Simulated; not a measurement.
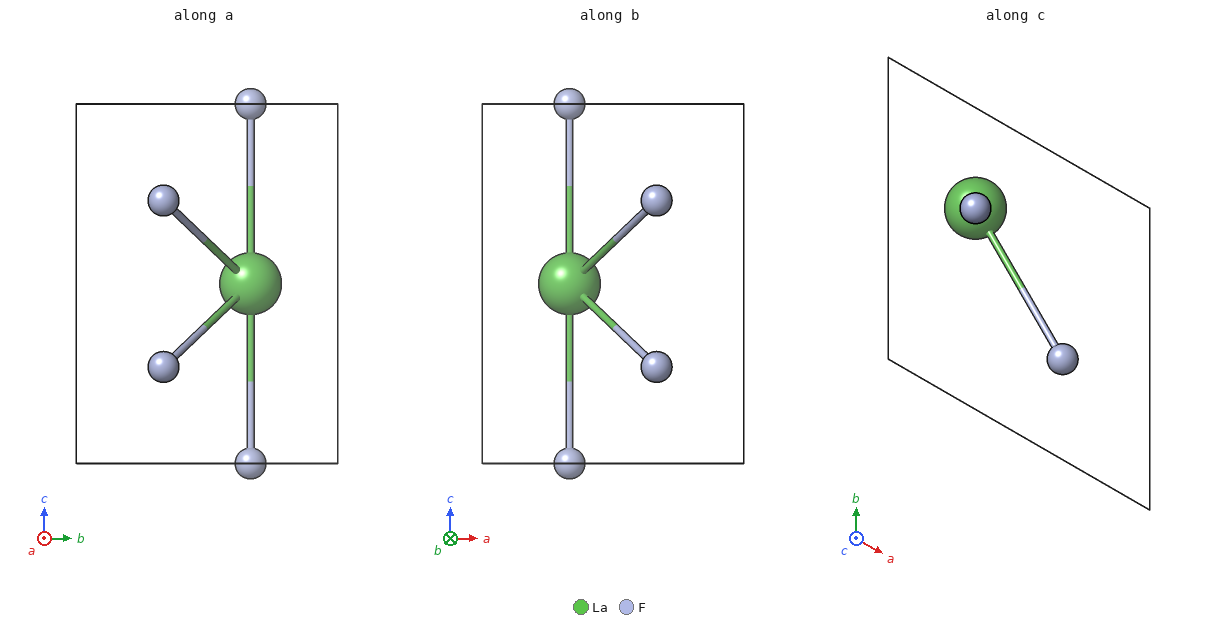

Drawn in the ball-and-stick manner and seen along the a axis, along the b axis and along the c axis. One conventional unit cell is outlined, and atoms on its boundary appear in each equivalent place.

Lattice parameters: a = 3.9827 Å, b = 3.9827 Å, c = 4.7447 Å, α = 90.000°, β = 90.000°, γ = 120.000°.

### Give the structure in the form of a CIF with its space group and independent sites, with free fractional coordinates to two decimals.

```cif
data_structure
_symmetry_space_group_name_H-M 'P -6 m 2'
_symmetry_Int_Tables_number 187
_cell_length_a 3.9827
_cell_length_b 3.9827
_cell_length_c 4.7447
_cell_angle_alpha 90.000
_cell_angle_beta 90.000
_cell_angle_gamma 120.000
_cell_volume 65.18
loop_
_atom_site_label
_atom_site_type_symbol
_atom_site_symmetry_multiplicity
_atom_site_Wyckoff_symbol
_atom_site_fract_x
_atom_site_fract_y
_atom_site_fract_z
_atom_site_occupancy
La1 La 1 d 0.3333 0.6667 0.50 1
F1 F 1 c 0.3333 0.6667 0.00 1
F2 F 2 i 0.6667 0.3333 0.73 1
```

The cell started as a structure type filled with these elements by a generator (whether the compound takes this form wasn't checked). Earlier steps of the study may have refined or changed the cell and positions. It went into a calculation with the program.

Timing: the PBE single point behind this (4 atoms in its input) took 54 s of wall time on one thread of AMD EPYC 7R43 (Zen 3), with a peak memory of 0.46 GiB. Launch command: `dft run input.yaml --threads 1 --pin off --max-ram 2560MiB --backend cpu --events-out ev --progress --plain --runs-dir out`. The host was shared with other jobs. The program was a development build.
